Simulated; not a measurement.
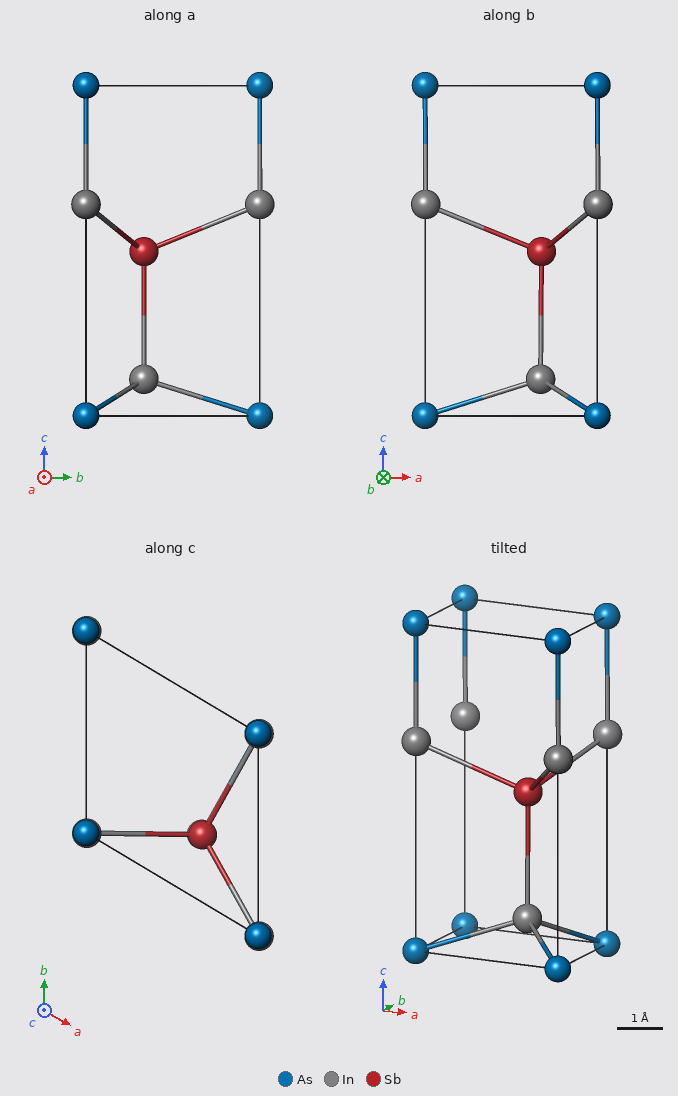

Drawn in the ball-and-stick manner and seen along the a axis, along the b axis, along the c axis and slightly off an axis. The parallelepiped is the unit cell.

Lattice parameters: a = 4.4704 Å, b = 4.5090 Å, c = 7.3600 Å, α = 90.000°, β = 90.000°, γ = 120.857°.

**Write down what is shown as a CIF in P1 with every atom of the cell, with free fractional coordinates to two decimals.**

```cif
data_structure
_symmetry_space_group_name_H-M 'P 1'
_symmetry_Int_Tables_number 1
_cell_length_a 4.4704
_cell_length_b 4.5090
_cell_length_c 7.3600
_cell_angle_alpha 90.000
_cell_angle_beta 90.000
_cell_angle_gamma 120.857
_cell_volume 127.36
loop_
_atom_site_label
_atom_site_type_symbol
_atom_site_fract_x
_atom_site_fract_y
_atom_site_fract_z
_atom_site_occupancy
As1 As 0.00 0.00 0.00 1
In1 In 0.00 0.00 0.64 1
Sb1 Sb 0.68 0.33 0.50 1
In2 In 0.67 0.33 0.11 1
```

The cell started as a structure type filled with these elements by a generator (whether the compound takes this form wasn't checked). The cell was then strained or its atoms displaced on purpose. The program was used for an electronic-structure calculation on it.

The PBE single point behind this (4 atoms in its input) needed 11 s on 4 threads (processor not recorded). The program was a development build.
